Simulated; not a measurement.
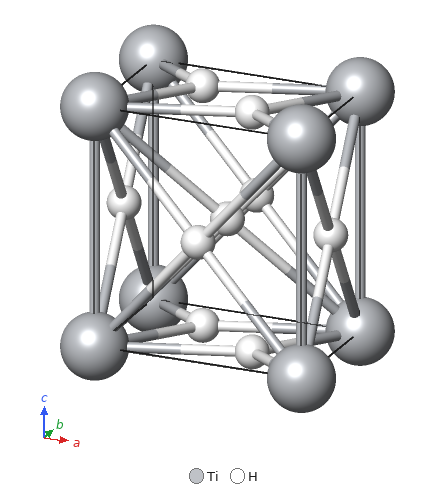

Ball-and-stick representation of a periodic structure, projected slightly off an axis. The frame is the conventional unit cell; atoms at its boundary are shown with their periodic copies. Cell: a = 3.35 Å, b = 3.35 Å, c = 2.93 Å, α = 90.00°, β = 90.00°, γ = 120.00°.

Starting structure: a structure type filled with these elements by a generator (whether the compound takes this form wasn't checked). Earlier steps of the study may have refined or changed the cell and positions. An electronic-structure calculation with the program was run on it.

Notes on the structure:

Answer. The stoichiometry is TiH5. The atoms follow space group P6/mmm (No. 191); the Bravais lattice is primitive hexagonal. In terms of structure types, this is CaCu₅ type. Atoms per cell: 6 (1 Ti, 5 H). Counting contacts within bonding distance, the coordination numbers are Ti 20 and H 3 to 4 (mean 3.6). Some metal-metal contacts may not be counted.

Computational set-up: DFT PBE, scalar-relativistic, plane waves, PAW, E_cut = 420 eV, 12×12×12 k-mesh, Gaussian smearing of 0.1 eV, no spin polarisation.

Is it a metal or an insulator at this level of theory?

Answer. No gap: in this calculation bands cross the Fermi level.

What net charge does each kind of atom have (Bader)?

Answer. Ti +1.43 e; H -0.33 to -0.26 e.

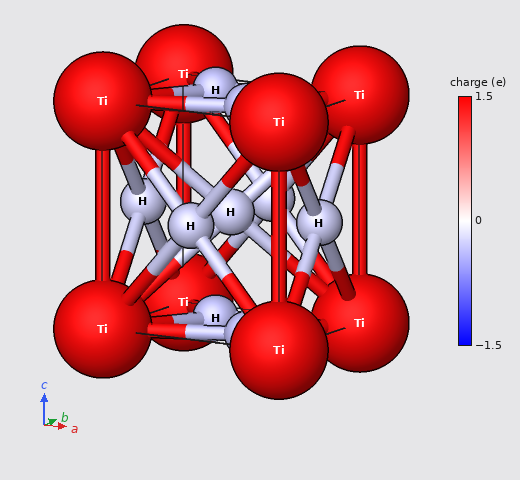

The atoms coloured by those charges. The run's cell of 6 atoms is drawn.

Is this the optimised geometry for these settings?

Answer. Yes. All forces vanish to within 0.01 eV/Å. The pressure is 0.0 GPa, close to zero.

The PBE single point behind this (6 atoms in its input) needed 30 s of wall time on one thread of Intel Xeon Platinum 8488C (Sapphire Rapids), with a peak memory of 0.44 GiB. Launch command: `dft run input.yaml --threads 1 --pin off --max-ram 2560MiB --backend cpu --events-out ev --progress --plain --runs-dir out`. The host was shared with other jobs. The program was a development build.
